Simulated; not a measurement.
Geometry relaxation of AlP

System: AlP (F-43m, 4 atoms in the cell).
Method: DFT PBE, scalar-relativistic, plane waves, PAW, no spin polarisation.

The structure was made by a generator, so it may or may not be a known phase. Figures and captions count atoms from 1; the log counts them from 0 in places.

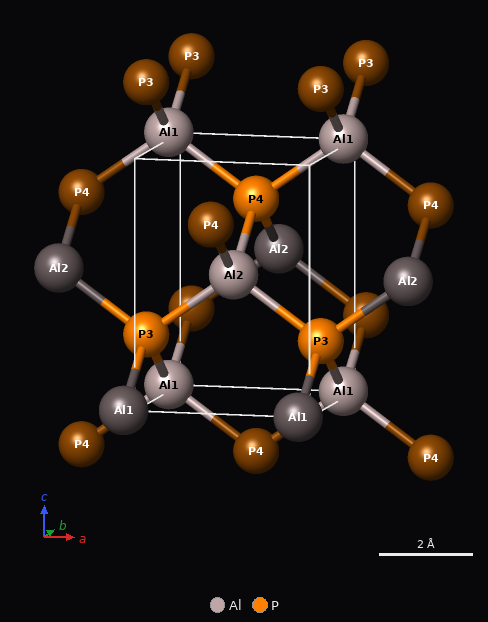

*The structure as given in the input (ball-and-stick view of the cell of the calculation, seen slightly off an axis; neighbours outside the cell are drawn fainter; atoms are numbered from 1 in the order of the input). An atom can appear more than once, as a periodic image.*

Near neighbours in the periodic cell (some may lie outside the picture): Al has 4 P at 2.38 Å; P has 4 Al at 2.38 Å.

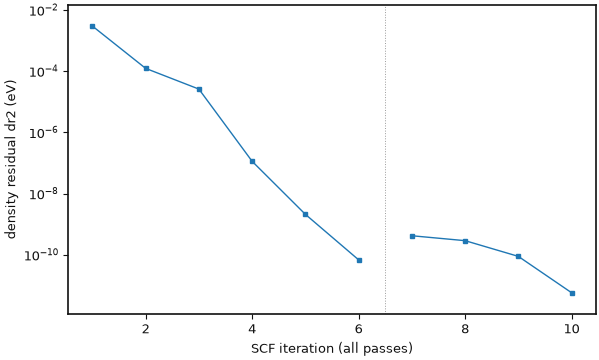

*Convergence of the self-consistent field: density residual dr2 against the SCF iteration. The dotted lines part the SCF passes of the relaxation: geometry steps, rejected trials and re-solves on a re-selected basis.*

The passes take 6 and 4 iterations.

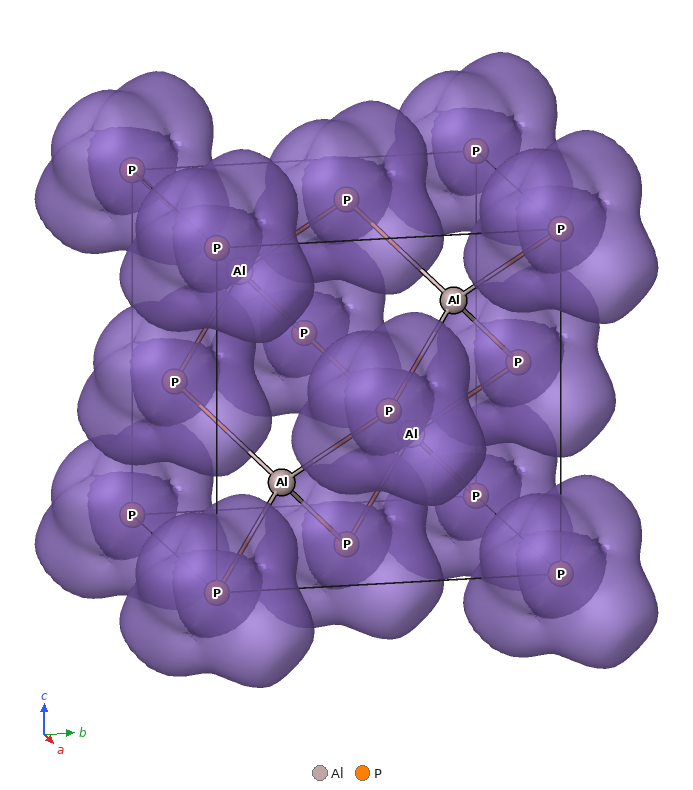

*Isosurface of the ELF at 0.7 (purple), seen slightly off an axis. Core shells and regions of very low density are left out. Sticks mark near contacts. The outline is the cell set on symmetry axes.*

Profiles from the grid: Al–P (2.38 Å): the ELF peaks at about 0.95 between the atoms, which marks localised, shared-pair bonding. The fields are those of the smooth PAW valence density.

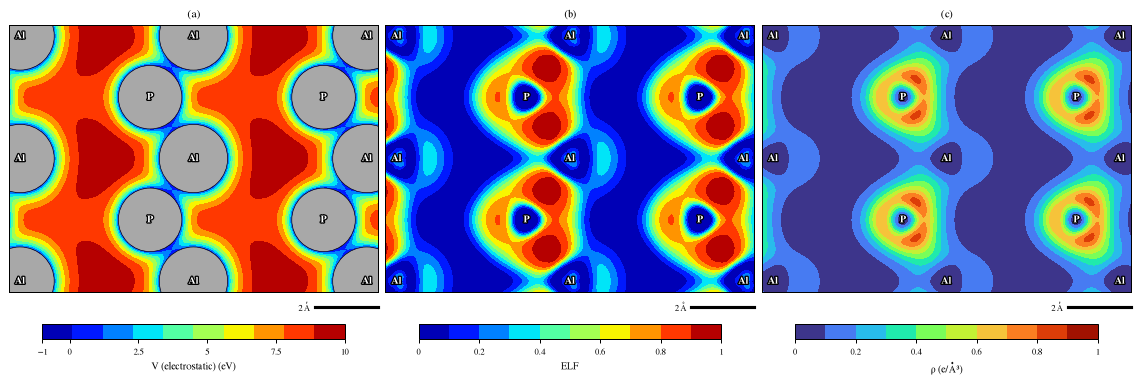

*(a) electrostatic potential energy of an electron; (b) ELF; (c) valence charge density (pseudo) on the (011) plane of the conventional cell. Grey discs, where drawn, cover atomic cores.*

Atoms in the plane: Al and P. Away from the nuclei the density in this plane falls to 0.02 e/Å³ at its lowest. Outside the cores the potential energy rises away from the atoms and is highest about 2.4 Å from the nearest atoms; outside the discs it spans about 10 eV, and its zero is arbitrary.

These pictures come from the run below.

Input file
```yaml
crystal:
  lattice:
    - [3.8943702195, 0.0, 0.0]
    - [0.0, 3.8948591609, 0.0]
    - [0.0, 0.0, 5.5074342201]
  atoms:
    - { symbol: Al, position: [0.0, 0.7500022949, 0.0275093063] }
    - { symbol: Al, position: [0.5, 0.2499977051, 0.5275093063] }
    - { symbol: P, position: [0.0, 0.2500013898, 0.2774906937] }
    - { symbol: P, position: [0.5, 0.7499986102, 0.7774906937] }
basis:
  ecutwfc: 420
kpoints:
  mp_grid: { grid: [8, 8, 6] }
hamiltonian:
  xc: pbe
scf:
  occupations: { method: gaussian, width: 0.02 }
output:
  forces: true
  stress: true
  eigenvalues: true
  write_density: true
  write_potential: true
  elf: true
  volumetric_format: npy
relax:
  adjacent_minimum: "off"
  f_tol: 0.01
  max_steps: 80
  cell: { stress_tol: 0.05 }
```

Launched with:
```bash
dft run input.yaml --threads 1 --pin off --max-ram 2560MiB --backend cpu --events-out ev --progress --plain --runs-dir out
```

The program's output
```
Warning: the atoms were moved onto the symmetric positions of the space group found under crystal.symmetry.tolerance 1.0e-5 (fractional; no operation is sought that the atoms, as they stand in a round, miss by more than twice it, and no atom is moved by as much as it), and the run uses the moved positions. Before a round's move an operation carried an atom to 1.79e-5 Å from where it should land, the largest such distance. Atom 0 (counting from 0) moved farthest, by 8.94e-6 Å; the longest move in fractions of the cell, of whichever atom, is 0.22 of the tolerance, in 1 round. To run the atoms as typed, lower crystal.symmetry.tolerance until the operations that they miss are no longer found, or set crystal.symmetry.detect: false (a key that needs symmetry detection or time reversal refuses this as the deck is read). The positions used, in the order of the run's atom list: position: [0.0, 0.75, 0.0275093063]; position: [0.5, 0.25, 0.5275093063]; position: [0.0, 0.25, 0.2774906937]; position: [0.5, 0.75, 0.7774906937];
Engine: dft, x86_64-unknown-linux-gnu
Pseudopotentials: kind: paw
Pseudopotential: Al, paw, valence charge 3, recommended cutoff 420 eV (normal), Al.paw
Pseudopotential: P, paw, valence charge 5, recommended cutoff 420 eV (normal), P.paw
Functional definition: PBE
  parameter kappa = 0.804
  parameter beta = 0.06672455060314922
  exchange = pbe_x(kappa = kappa, mu = beta*pi^2/3)
  correlation = pbe_c(beta = beta)
Crystal: 4 atoms, lattice volume = 83.537 Å³
Basis set: ecut = 420 eV, 1659 PW (Γ), exchange–correlation on 54×54×80 points (8 copies of the dense FFT grid, shifted against one another)
Bands: 12, of which v1, the nominal top of the filled ones, is band 8 counted from 1 (7 counted from 0)
Symmetry: 8 space group operations
Space group: Imm2 (ITA 44), of the structure as read, at distance tolerance 4.4e-5 Å
k-points: 100 of 384 (time reversal used)
Non-local potential: Al, projectors of the file, l = 0: 2, l = 1: 2, l = 2: 1
Non-local potential: P, projectors of the file, l = 0: 2, l = 1: 2, l = 2: 2
PAW form: soft (Blöchl's): semilocal exchange-correlation on the pseudo side does not see the compensation charge
PAW one-centre angular grid: Al, 110 points (default); XC on 64 Gauss nodes
PAW one-centre angular grid: P, 110 points (default); XC on 64 Gauss nodes
Initial density: superposition of atomic densities (neutral atoms: chi_scale 0, normalization atom), corrected by the library's trained network
Initial wavefunctions: pseudopotential atomic-orbital guess
Functional: x = pbe(κ = 0.804, μ = 0.2195149727645171), c = pbe(β = 0.06672455060314922)
SCF iter   1: F=—  HF=-2588.888648 eV  |F-HF|=—  |Δ(HF+E_count)|=         —  Δρ=1.41e-3  dr2=2.97e-3  ethr=1.77e-3  ⟨swp⟩=8.0  Hψ=9995  notcnv=0
preconditioner: auto → none  [insulator: Δε(μ)=1.615 eV  Ē_g=8.402 eV  σ=0.020 eV  W_gap=1.00  n_scr=14 (ndim 8)  ℏωp=16.3 eV  f_vac=0.000  D(μ)=0.00/eV (n_scr^D=0)  ε∞_Penn≈4.7]
SCF iter   2: F=—  HF=-2588.887739 eV  |F-HF|=—  |Δ(HF+E_count)|=   9.09e-4  Δρ=4.35e-4  dr2=1.23e-4  ethr=1.86e-5  ⟨swp⟩=3.0  Hψ=3392  notcnv=0
SCF iter   3: F=—  HF=-2588.887823 eV  |F-HF|=—  |Δ(HF+E_count)|=   8.38e-5  Δρ=1.97e-4  dr2=2.59e-5  ethr=7.72e-7  ⟨swp⟩=2.4  Hψ=1954  notcnv=0
SCF iter   4: F=—  HF=-2588.887860 eV  |F-HF|=—  |Δ(HF+E_count)|=   3.75e-5  Δρ=1.43e-5  dr2=1.13e-7  ethr=1.62e-7  ⟨swp⟩=2.8  Hψ=2166  notcnv=0
iter 5 did not close the SCF: its close was put off for the readings that it lacked (scf_convergence_deferred on its scf_iter line)
SCF iter   5: F=-2588.887860 eV  HF=-2588.887860 eV  |F-HF|=1.54e-9  |Δ(HF+E_count)|=   2.09e-7  Δρ=1.69e-6  dr2=2.09e-9  ethr=7.04e-10  ⟨swp⟩=2.1  Hψ=2024  notcnv=0
SCF iter   6: F=-2588.887860 eV  HF=-2588.887860 eV  |F-HF|=3.09e-11  |Δ(HF+E_count)|=   2.24e-9  Δρ=2.34e-7  dr2=6.81e-11  ethr=1.30e-11  ⟨swp⟩=6.7  Hψ=8608  notcnv=0
SCF 1 converged in 6 iterations: F = -2588.887860 eV  dr2 = 6.81e-11
  greatest PAW one-centre occupation: 0.780 electrons in one spin orbital (limit 2), on the P atom at site 3 (counted from 0), in its partial waves of l = 0
relax step   1: F+E_penalty+E_count = -2588.88786047 eV  Δ(F+E_penalty+E_count) = +0.000e0 eV  max|allowed force component| = 3.121e-5 eV/Å  Δτ_max = 0.0000 Å  P = +0.001 GPa  Ω = 83.537 Å³  (6 SCF iters, dr2 threshold 1.00e-7 eV, accepted)
Initial density: handed on by an earlier stage of this run
Initial wavefunctions: pseudopotential atomic-orbital guess (no wavefunctions were taken with the density)
iter 1 solved again at ethr=2.98e-8 eV; its pass at ethr=3.10e-3 eV (dr2=4.77e-6 eV) is discarded
SCF iter   1: F=—  HF=-2588.887854 eV  |F-HF|=—  |Δ(HF+E_count)|=         —  Δρ=7.29e-7  dr2=4.17e-10  ethr=2.98e-8  ⟨swp⟩=4.3  Hψ=14318  notcnv=0
eigensolver tolerance schedule: the retry pair's looser diagonalisation over-reported the residual by 11434.18 of it (diagonalisation noise at 0.12 of the residual, at the tolerance the schedule requests for it); recorded, not acted on — ethr = c·dr2/N_el stays at c = 1.0e-1
preconditioner: auto → none  [insulator: Δε(μ)=1.632 eV  Ē_g=8.411 eV  σ=0.020 eV  W_gap=1.00  n_scr=14 (ndim 8)  ℏωp=16.3 eV  f_vac=0.000  D(μ)=0.00/eV (n_scr^D=0)  ε∞_Penn≈4.7]
SCF iter   2: F=—  HF=-2588.887860 eV  |F-HF|=—  |Δ(HF+E_count)|=   6.74e-6  Δρ=5.07e-7  dr2=2.88e-10  ethr=2.61e-12  ⟨swp⟩=3.9  Hψ=3109  notcnv=0
SCF iter   3: F=—  HF=-2588.887860 eV  |F-HF|=—  |Δ(HF+E_count)|=  4.64e-11  Δρ=3.04e-7  dr2=8.83e-11  ethr=1.80e-12  ⟨swp⟩=1.5  Hψ=1451  notcnv=0
SCF iter   4: F=-2588.887860 eV  HF=-2588.887860 eV  |F-HF|=1.82e-12  |Δ(HF+E_count)|=  3.64e-12  Δρ=8.71e-8  dr2=5.73e-12  ethr=1.00e-12  ⟨swp⟩=5.6  Hψ=7257  notcnv=0
SCF 2 converged in 4 iterations: F = -2588.887860 eV  dr2 = 5.73e-12
relax step   2: F+E_penalty+E_count = -2588.88786047 eV  Δ(F+E_penalty+E_count) = -2.001e-11 eV  max|allowed force component| = 2.875e-5 eV/Å  Δτ_max = 0.0000 Å  P = +0.001 GPa  Ω = 83.537 Å³  stress off target by 1.18e-2 GPa  SCF on the basis re-selected at this cell (its energy is not comparable with the rows above)  (4 SCF iters)
basis re-selected at this cell: Δ(F+E_penalty+E_count) = -2.001e-11 eV, ΔP = +0.000 GPa vs the last step (what re-selecting the basis moved, of the pressure what is left beyond the Pulay correction that the steps carried, after the strain that the cell walked since its last selection, with what the two solves' SCF thresholds leave and, on support functions, any second-order correction that the steps lacked; it is no measure of the basis error at this ecutwfc). This SCF's stress stands 1.18e-2 GPa from its target on what of the cell is left free (relax.cell.stress_tol is 5.00e-2 GPa) and its largest allowed force component is 2.87e-5 eV/Å (relax.f_tol is 1.00e-2 eV/Å): within both
SCF converged after 4 iterations
Free energy (F): -2588.887860 eV
Harris-Foulkes:  -2588.887860 eV  (|F-HF|=1.82e-12)
Internal energy: -2588.887860 eV  (E = F + TS)
E sigma→0 (E₀):  -2588.887860 eV
Fermi energy:    5.612375 eV
--- Per-component energies (eV) ---
  E_band       = 6.684872
  E_kinetic    = 186.214349
  E_local      = -168.251218  (includes V_loc(G=0)·N_el)
  E_nonlocal   = 88.863113
  E_hartree    = 50.922228
  E_xc         = -202.507305
  E_vxc        = -179.380844  (∫ρ·V_xc dr)
  E_paw        = -2073.673842  (= ΣΔE_a)
  E_vpaw       = -22.604995  (= ΣTr[D̂ρ^β])
  E_aug_tail   = 0.000002  (compensation charges beyond the density's cutoff)
  E_ewald      = -470.455187
  E_smearing   = -0.000000  (= −TS)
  E_closure    = 0.000000  (closes the sum)
  Σ components = -2588.887860   (vs F -2588.887860, Δ=0.00e0)
--- Forces (eV/Å), atoms counted from 1 ---
  atom   1  Al     0.00000000    -0.00000000    -0.00002901
  atom   2  Al    -0.00000000    -0.00000000    -0.00002901
  atom   3  P     -0.00000000     0.00000000     0.00002848
  atom   4  P     -0.00000000     0.00000000     0.00002848
  max |Σ_I F_I| component: 1.07e-6 eV/Å
--- Stress (GPa, compression-positive) ---
        0.011768       0.000000      -0.000000
        0.000000      -0.003274       0.000000
       -0.000000       0.000000      -0.004534
  P = ⅓ Tr σ = 0.0013 GPa (0.013 kbar)
--- Band table (eV; the first three rows and the last of 100) ---
  k-point 0: bands = ["-6.5560", "-4.3057", "-0.4196", "2.7496", "2.7510", "4.7955", "4.7963", "4.7965", "6.4283", "7.2731", "7.8818", "9.3222"]
  k-point 1: bands = ["-6.4561", "-4.5652", "-0.0523", "2.8428", "2.8443", "4.2122", "4.5717", "4.5728", "6.5936", "7.4462", "8.4919", "9.0285"]
  k-point 2: bands = ["-6.1631", "-5.1236", "0.8251", "3.0985", "3.1159", "3.1173", "4.0734", "4.0746", "7.0399", "7.9872", "8.3704", "9.3241"]
  k-point 99: bands = ["-4.2606", "-4.2606", "-0.0518", "-0.0518", "1.7256", "1.7256", "2.0732", "2.0732", "9.1132", "9.1132", "10.6069", "10.6069"]
--- Relaxed structure (1 steps of the walk, 1 accepted, 1 SCFs on fresh bases) ---
  F+E_penalty+E_count = -2588.88786047 eV   max|allowed force component| = 2.875e-5 eV/Å   (the final SCF, on the basis selected at the relaxed cell)
  cell:  # Å, volume = 83.5369 Å³
    - [3.8943702195, 0.0, 0.0]
    - [0.0, 3.8948591609, 0.0]
    - [0.0, 0.0, 5.5074342201]
  atoms:
    - { symbol: Al, position: [0.0, 0.7499999999999999, 0.027509306299999998] }
    - { symbol: Al, position: [0.49999999999999994, 0.24999999999999994, 0.5275093063] }
    - { symbol: P, position: [0.0, 0.24999999999999994, 0.2774906937] }
    - { symbol: P, position: [0.49999999999999994, 0.7499999999999999, 0.7774906937] }
```

Trajectory as extended XYZ (Å, eV, eV/Å), 2 frames, from step=1 to step=2
```
4
Lattice="3.8944 0.0000 0.0000 0.0000 3.8949 0.0000 0.0000 0.0000 5.5074" Properties=species:S:1:pos:R:3:forces:R:3 step=1 energy=-2588.88786 pressure_GPa=0.00
Al    0.0000    2.9211    0.1515    0.0000   0.0000   0.0000
Al    1.9472    0.9737    2.9052    0.0000   0.0000   0.0000
P     0.0000    0.9737    1.5283    0.0000   0.0000   0.0000
P     1.9472    2.9211    4.2820    0.0000   0.0000   0.0000
4
Lattice="3.8944 0.0000 0.0000 0.0000 3.8949 0.0000 0.0000 0.0000 5.5074" Properties=species:S:1:pos:R:3:forces:R:3 step=2 energy=-2588.88786 pressure_GPa=0.00
Al    0.0000    2.9211    0.1515    0.0000   0.0000   0.0000
Al    1.9472    0.9737    2.9052    0.0000   0.0000   0.0000
P     0.0000    0.9737    1.5283    0.0000   0.0000   0.0000
P     1.9472    2.9211    4.2820    0.0000   0.0000   0.0000
```

Key numbers

| quantity | value |
| --- | --- |
| outcome | converged |
| space group (tolerance 0.01 Å) | F-43m (216) |
| electrons treated | 16 |
| free energy | −2588.8879 eV |
| Fermi energy | 5.612 eV |
| gap on the k-point mesh | 1.63 eV |
| pressure | 0.00 GPa |
| final volume | 83.54 Å³ |
| largest force (length of the vector) at the end | under 0.001 eV/Å |
| final cell | a = 3.894 Å, b = 3.895 Å, c = 5.507 Å, α = 90.00°, β = 90.00°, γ = 90.00° |
| hardware | 1 thread of Intel Xeon @ 2.50GHz (Skylake/Cascade Lake), 189 GiB of memory available, shared host |
| wall time | 54 s |
| peak memory | 0.45 GiB |

Notes

The program warns: the structure was made exactly symmetric.
